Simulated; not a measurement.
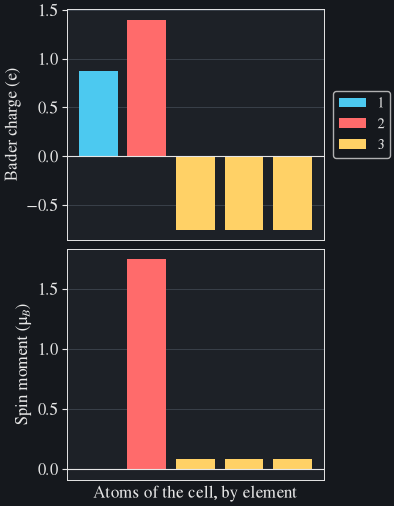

Bader charges of the atoms (positive: electrons lost), with their spin moments below.

Structure: TlNiF₃, space group Pm-3m (No. 221), 5 atoms in the cell.

Computed with an electronic-structure code: DFT with PBE, PAW plane waves, spin-polarised, 6×6×6 k mesh.

Which number is which element?

1 is Tl; 2 is Ni; 3 is F. The Bader charges are Ni +1.40 e, Tl +0.87 e and F −0.76 e.

The structure was built from a prototype or by substitution, so it need not be a known phase. The cell is at 5 GPa in this functional. Spin-orbit coupling is left out, which matters for Tl.

Cost: the run behind this (5 atoms in its input) took 37 s of wall time on one thread (processor not recorded). The program was a development build.
